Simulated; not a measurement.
Structure (in its standard cell), coordinates from a relaxation with DFT PBEsol, scalar-relativistic, plane waves, PAW; the starting structure was generated, so it need not be a known form of this composition:

```cif
data_structure
_symmetry_space_group_name_H-M 'P 1'
_symmetry_Int_Tables_number 1
_cell_length_a 2.7597
_cell_length_b 2.7597
_cell_length_c 21.8448
_cell_angle_alpha 90.000
_cell_angle_beta 90.000
_cell_angle_gamma 120.000
_cell_volume 144.08
loop_
_atom_site_label
_atom_site_type_symbol
_atom_site_fract_x
_atom_site_fract_y
_atom_site_fract_z
_atom_site_occupancy
W1 W 0.00000 0.00000 0.00000 1
W2 W 0.33333 0.66667 0.88909 1
W3 W 0.00000 0.00000 0.77757 1
W4 W 0.66667 0.33333 0.33333 1
W5 W 0.00000 0.00000 0.22243 1
W6 W 0.66667 0.33333 0.11091 1
W7 W 0.33333 0.66667 0.66667 1
W8 W 0.66667 0.33333 0.55576 1
W9 W 0.33333 0.66667 0.44424 1
```

> Predict the [211] zone-axis pattern (100 kV, kinematic, B = 0.8 Å²).

The spots form a centred rectangular net (close to hexagonal) with both shortest vectors at d = 2.38 Å, 61.2° apart. They are 0 1 -1 and -1 1 1. The pattern has symmetry 2mm. Reflections such as 1 1 -3, 2 -1 -3 are allowed by the space group alone, but for these atoms absent or too weak to see.

Strongest reflections with d > 0.80 Å, one of each family (|F|² from tabulated Gaussian fits of the electron scattering factors, times a small damping for the curvature of the Ewald sphere):

```
    hkl  d (Å)  I (strongest = 100)
 1 -2 0  1.380                  100
1 -1 -1  2.376                   60
 2 0 -4  1.167                   46
 1 0 -2  2.335                   25
3 -2 -4  0.891                   20
3 -1 -5  0.885                   19
```

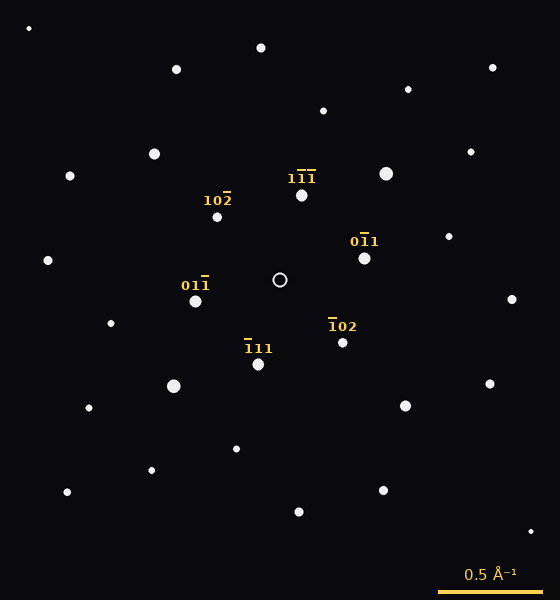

Calculated pattern, seen from the source side with [211] pointing towards the source.

Run time: the PBEsol cell relaxation behind this (3 atoms in its input) needed 5.1 min of wall time on one thread (processor not recorded). The program was a development build.
